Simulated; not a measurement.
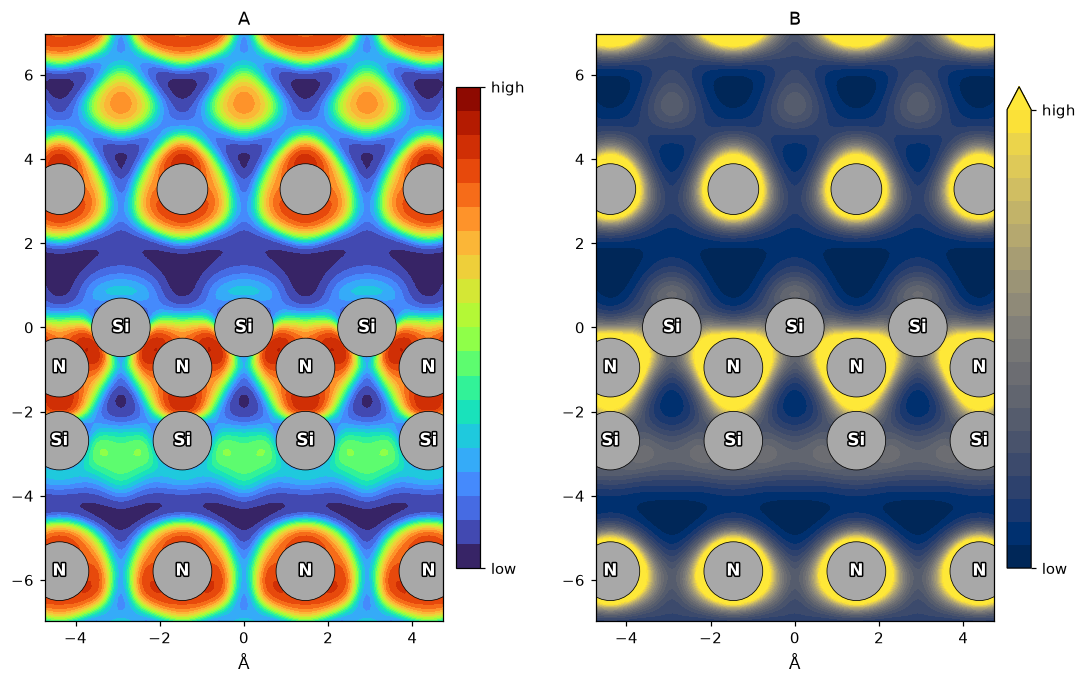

Si3N4: 2 fields on the (110) plane of the conventional cell, with unlabelled colour scales. Grey discs cover the atomic cores.

Space group P6₃/m (the run itself found P63).

Computed with an electronic-structure code, DFT, PBE, plane-wave PAW, default files, scalar-relativistic, frozen cores.

Match the panels to the quantities (electron localisation function and valence pseudo-density).

Panel A: electron localisation function. Panel B: valence pseudo-density. From the grid: Si–N (1.75 Å): ρ at the midpoint is about 1.1 e/Å³; the ELF peaks at about 0.90 between the atoms: a polar covalent bond.

Cost: the run behind this needed 5.3 s of wall time on 4 threads of Intel Xeon 6975P-C (Granite Rapids). Shared host; development build.
